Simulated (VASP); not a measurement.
# MgSe: band-structure calculation (part 2 of 2)

The same run, continued: MgSe (2 atoms in the cell); DFT, r2SCAN, plane waves, PAW (VASP 6.6.1); cutoff 520 eV, 8×8×8 k-mesh, Gaussian smearing of 0.01 eV. The structure was built on a prototype by a generator. The geometry comes from this level: r2SCAN (a point of a series of strains).

Geometry of the input (Å; fractional positions):
```
-0.0000  2.9735  2.9735
2.9735  0.0000  2.9735
2.9735  2.9735  0.0000
Mg -0.0000  0.0000  0.0000
Se 0.2500  0.2500  0.2500
```

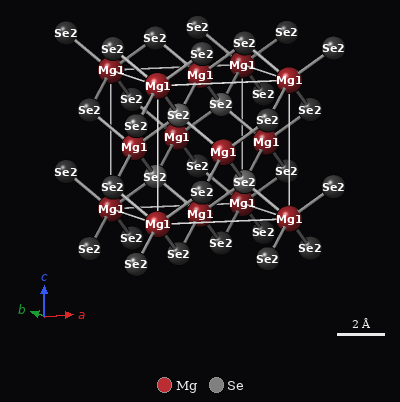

Figure 1. The structure (ball-and-stick view of the cell 4 times as large as that of the calculation, set on its symmetry axes, seen slightly off an axis; neighbours outside the cell are drawn fainter; atoms are numbered from 1 in the order of the input). An atom can appear more than once, as a periodic image.

**Parts of OUTCAR, continued**
```
 k-point    11 :      -0.2500    0.1250    0.0000
  band No.  band energies     occupation
      1     -11.2500      2.00000
      2      -1.9228      2.00000
      3      -0.3887      2.00000
      4       0.1581      2.00000
      5       5.8639      0.00000
      6       7.7046      0.00000
      7       8.3207      0.00000
      8       8.4734      0.00000
      9      10.1436      0.00000
     10      12.3268      0.00000
     11      13.1371      0.00000

 k-point    12 :      -0.1250    0.1250    0.0000
  band No.  band energies     occupation
      1     -11.4527      2.00000
      2      -1.0135      2.00000
      3      -0.0721      2.00000
      4       0.2960      2.00000
      5       5.1686      0.00000
      6       7.6965      0.00000
      7       8.4771      0.00000
      8       8.5021      0.00000
      9       9.8409      0.00000
     10      11.1412      0.00000
     11      13.5870      0.00000

 k-point    13 :       0.2500    0.2500    0.0000
  band No.  band energies     occupation
      1     -11.2851      2.00000
      2      -1.4779      2.00000
      3      -0.2628      2.00000
      4      -0.2628      2.00000
      5       5.5088      0.00000
      6       6.6656      0.00000
      7       8.7735      0.00000
      8       9.7767      0.00000
      9       9.7767      0.00000
     10      12.3374      0.00000
     11      15.4673      0.00000

 k-point    14 :       0.3750    0.2500    0.0000
  band No.  band energies     occupation
      1     -11.1151      2.00000
      2      -2.0318      2.00000
      3      -0.5727      2.00000
      4      -0.4182      2.00000
      5       5.4117      0.00000
      6       6.7163      0.00000
      7       8.7321      0.00000
      8      10.0084      0.00000
      9      11.1825      0.00000
     10      13.2751      0.00000
     11      14.7445      0.00000

 k-point    15 :       0.5000    0.2500    0.0000
  band No.  band energies     occupation
      1     -10.9754      2.00000
      2      -2.3878      2.00000
      3      -1.0375      2.00000
      4      -0.4199      2.00000
      5       5.5113      0.00000
      6       7.3657      0.00000
      7       8.8354      0.00000
      8       9.6141      0.00000
      9      11.9622      0.00000
     10      13.8903      0.00000
     11      14.9544      0.00000

 k-point    16 :      -0.3750    0.2500    0.0000
  band No.  band energies     occupation
      1     -10.9594      2.00000
      2      -2.3713      2.00000
      3      -1.3383      2.00000
      4      -0.2680      2.00000
      5       5.9017      0.00000
      6       7.5832      0.00000
      7       9.2491      0.00000
      8       9.3157      0.00000
      9      11.4828      0.00000
     10      11.7374      0.00000
     11      14.8831      0.00000

 k-point    17 :      -0.2500    0.2500    0.0000
  band No.  band energies     occupation
      1     -11.0780      2.00000
      2      -2.1592      2.00000
      3      -1.1165      2.00000
      4      -0.0308      2.00000
      5       6.5386      0.00000
      6       7.2972      0.00000
      7       8.3984      0.00000
      8       8.9607      0.00000
      9      10.3130      0.00000
     10      13.2002      0.00000
     11      14.5326      0.00000

 k-point    18 :       0.3750    0.3750    0.0000
  band No.  band energies     occupation
      1     -11.0023      2.00000
      2      -2.2755      2.00000
      3      -0.6240      2.00000
      4      -0.6240      2.00000
      5       4.6771      0.00000
      6       6.0939      0.00000
      7      10.4980      0.00000
      8      11.3565      0.00000
      9      11.3565      0.00000
     10      13.6060      0.00000
     11      15.9429      0.00000

 k-point    19 :       0.5000    0.3750    0.0000
  band No.  band energies     occupation
      1     -10.9063      2.00000
      2      -2.4272      2.00000
      3      -0.9998      2.00000
      4      -0.6662      2.00000
      5       4.6710      0.00000
      6       6.3263      0.00000
      7      10.6125      0.00000
      8      11.3569      0.00000
      9      12.2372      0.00000
     10      14.2521      0.00000
     11      14.9572      0.00000

 k-point    20 :      -0.3750    0.3750    0.0000
  band No.  band energies     occupation
      1     -10.8887      2.00000
      2      -2.2489      2.00000
      3      -1.5844      2.00000
      4      -0.5289      2.00000
      5       5.1598      0.00000
      6       7.3616      0.00000
      7      10.2020      0.00000
      8      10.5104      0.00000
      9      10.9135      0.00000
     10      12.4839      0.00000
     11      16.2883      0.00000

 k-point    21 :       0.5000    0.5000    0.0000
  band No.  band energies     occupation
      1     -10.8763      2.00000
      2      -2.5652      2.00000
      3      -0.7604      2.00000
      4      -0.7604      2.00000
      5       4.2423      0.00000
      6       5.8630      0.00000
      7      11.9956      0.00000
      8      12.5709      0.00000
      9      12.5709      0.00000
     10      14.6837      0.00000
     11      14.6876      0.00000

 k-point    22 :       0.3750    0.2500    0.1250
  band No.  band energies     occupation
      1     -11.2246      2.00000
      2      -1.7935      2.00000
      3      -0.5499      2.00000
      4      -0.0596      2.00000
      5       6.0616      0.00000
      6       7.0993      0.00000
      7       7.9221      0.00000
      8       9.4625      0.00000
      9      10.1165      0.00000
     10      12.7600      0.00000
     11      14.4115      0.00000

 k-point    23 :       0.5000    0.2500    0.1250
  band No.  band energies     occupation
      1     -11.0482      2.00000
      2      -2.2970      2.00000
      3      -0.9122      2.00000
      4      -0.2482      2.00000
      5       6.3128      0.00000
      6       7.0283      0.00000
      7       8.2634      0.00000
      8       9.3924      0.00000
      9      11.2379      0.00000
     10      13.4673      0.00000
     11      14.3579      0.00000

 k-point    24 :      -0.3750    0.2500    0.1250
  band No.  band energies     occupation
      1     -10.9708      2.00000
      2      -2.5106      2.00000
      3      -1.0195      2.00000
      4      -0.3484      2.00000
      5       6.3723      0.00000
      6       6.7750      0.00000
      7       9.1270      0.00000
      8       9.3622      0.00000
      9      11.4328      0.00000
     10      13.0862      0.00000
     11      14.6205      0.00000

 k-point    25 :       0.5000    0.3750    0.1250
  band No.  band energies     occupation
      1     -10.9801      2.00000
      2      -2.2590      2.00000
      3      -0.9472      2.00000
      4      -0.6250      2.00000
      5       5.3477      0.00000
      6       6.7973      0.00000
      7       8.8286      0.00000
      8      11.0223      0.00000
      9      11.5298      0.00000
     10      13.8967      0.00000
     11      15.0099      0.00000

 k-point    26 :      -0.3750    0.3750    0.1250
  band No.  band energies     occupation
      1     -10.9014      2.00000
      2      -2.2441      2.00000
      3      -1.4239      2.00000
      4      -0.7131      2.00000
      5       5.6798      0.00000
      6       7.5216      0.00000
      7       8.7333      0.00000
      8      10.1579      0.00000
      9      11.6830      0.00000
     10      13.5570      0.00000
     11      14.8618      0.00000

 k-point    27 :      -0.2500    0.3750    0.1250
  band No.  band energies     occupation
      1     -10.9310      2.00000
      2      -2.1798      2.00000
      3      -1.5354      2.00000
      4      -0.5259      2.00000
      5       6.1584      0.00000
      6       7.5428      0.00000
      7       8.5218      0.00000
      8       9.8510      0.00000
      9      11.4632      0.00000
     10      12.2313      0.00000
     11      16.1845      0.00000

 k-point    28 :      -0.3750    0.5000    0.1250
  band No.  band energies     occupation
      1     -10.8733      2.00000
      2      -2.3914      2.00000
      3      -1.0875      2.00000
      4      -0.9057      2.00000
      5       4.9401      0.00000
      6       6.6105      0.00000
      7      10.3880      0.00000
      8      10.6845      0.00000
      9      12.6906      0.00000
     10      14.3525      0.00000
     11      14.6284      0.00000

 k-point    29 :      -0.2500    0.5000    0.2500
  band No.  band energies     occupation
      1     -10.8703      2.00000
      2      -2.0785      2.00000
      3      -1.5393      2.00000
      4      -1.0360      2.00000
      5       6.0137      0.00000
      6       8.2380      0.00000
      7       8.6013      0.00000
      8       8.6724      0.00000
      9      12.8381      0.00000
     10      14.1544      0.00000
     11      14.6338      0.00000

  Total       -0.0661106     -0.0661106     -0.0661106      0.0000000      0.0000000      0.0000000
  in kB       -2.0143263     -2.0143263     -2.0143263      0.0000000      0.0000000      0.0000000
  external PRESSURE =      -2.0143263 kB  Pullay stress =       0.0000000 kB

 POSITION                                       TOTAL-FORCE (eV/Angst)
 -----------------------------------------------------------------------------------
      0.00000      0.00000      0.00000         0.000000      0.000000      0.000000
      1.48677      1.48677      1.48677        -0.000000     -0.000000     -0.000000
 -----------------------------------------------------------------------------------
    total drift:                                0.000003      0.000003      0.000003

  FREE ENERGIE OF THE ION-ELECTRON SYSTEM (eV)
  ---------------------------------------------------
  free  energy   TOTEN  =       -21.3982679631 eV

  energy  without entropy=      -21.3982679631  energy(sigma->0) =      -21.39826796
```

**Key numbers**

| quantity | value |
| --- | --- |
| outcome | converged |
| space group (tolerance 0.01 Å) | F-43m (216) |
| electrons treated | 8 |
| free energy | −21.3983 eV |
| Fermi energy | 0.402 eV |
| band gap | 3.32 eV |
| pressure | −0.20 GPa |
| largest force (length of the vector) | under 0.001 eV/Å |
| hardware | 1 CPU thread, shared host |
| wall time | 33 s |
| peak memory | 0.19 GiB |

Hardware used: one MPI rank of Intel Xeon Platinum 8488C. The machine was shared with other jobs.
